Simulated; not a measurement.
System: LiAlH₄, space group P3_121 (No. 152) (cell built by us, not taken from a database).

Starting cell:
```yaml
crystal:
  lattice:
    - [8.44127, 0.00000, 0.00000]
    - [-4.22064, 7.31036, 0.00000]
    - [0.00000, 0.00000, 5.28432]
  atoms:
    - { symbol: Li, position: [0.61106, 0.61106, 0.00000] }
    - { symbol: Li, position: [0.38894, 0.00000, 0.33333] }
    - { symbol: Li, position: [0.00000, 0.38894, 0.66667] }
    - { symbol: Al, position: [0.00000, 0.61466, 0.16667] }
    - { symbol: Al, position: [0.38534, 0.38534, 0.50000] }
    - { symbol: Al, position: [0.61466, 0.00000, 0.83333] }
    - { symbol: H, position: [0.83448, 0.64376, 0.06947] }
    - { symbol: H, position: [0.53256, 0.45868, 0.73000] }
    - { symbol: H, position: [0.45868, 0.53256, 0.27000] }
    - { symbol: H, position: [0.64376, 0.83448, 0.93053] }
    - { symbol: H, position: [0.16552, 0.80929, 0.26386] }
    - { symbol: H, position: [0.35624, 0.19071, 0.40280] }
    - { symbol: H, position: [0.54132, 0.07388, 0.06333] }
    - { symbol: H, position: [0.46744, 0.92612, 0.60334] }
    - { symbol: H, position: [0.92612, 0.46744, 0.39666] }
    - { symbol: H, position: [0.07388, 0.54132, 0.93667] }
    - { symbol: H, position: [0.19071, 0.35624, 0.59720] }
    - { symbol: H, position: [0.80929, 0.16552, 0.73614] }
```

Method: infrared-active and silent optical phonons at the zone centre of an insulator with atoms at rest in the given cell, intensity summed over the level, zero macroscopic field, imaginary frequencies are negative; PAW. Level: PBE, no spin polarisation.

```csv
setting,value
wave cutoff,420 eV
k mesh,3×3×4
occupations,fixed
pressure,0 GPa
```

What does the calculation give for the infrared spectrum of the zone-centre phonons?

One mode is imaginary, the softest at 115.4i cm⁻¹, so the structure is dynamically unstable. The strongest infrared line is at 1831.6 cm⁻¹, followed by 1806.2 (57 % of it), 703.6 (42 % of it) and 656.1 (35 % of it).

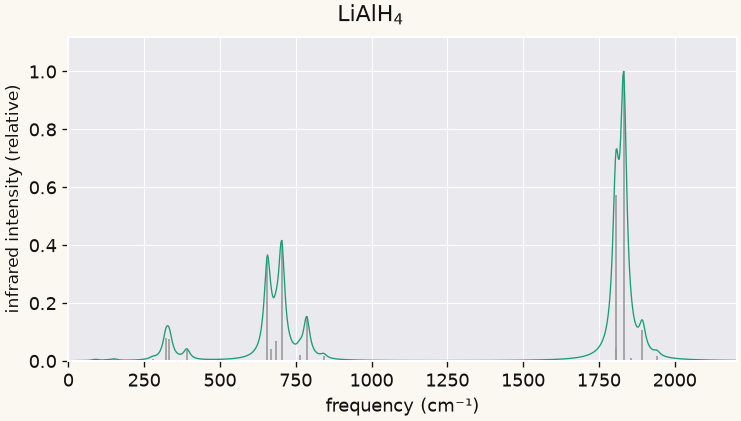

Lines are broadened by Lorentzians of 25 cm⁻¹ full width; the spectrum is scaled to its strongest line. These are zero-field (TO) frequencies; inactive modes don't show. Modes with imaginary frequency are left out of the spectrum.

Limits of the calculation: odd k mesh can miss points on the zone edge.

Time and hardware: the PBE phonon run behind this took 5.3 min of wall time on one thread of Arm Neoverse V1, with a peak memory of 1.1 GiB. The command was `dft run input.yaml --threads 1 --pin off --max-ram 2560MiB --backend cpu --events-out ev --progress --plain --runs-dir out`. The host was shared, so the time is rough. The program was a development build.
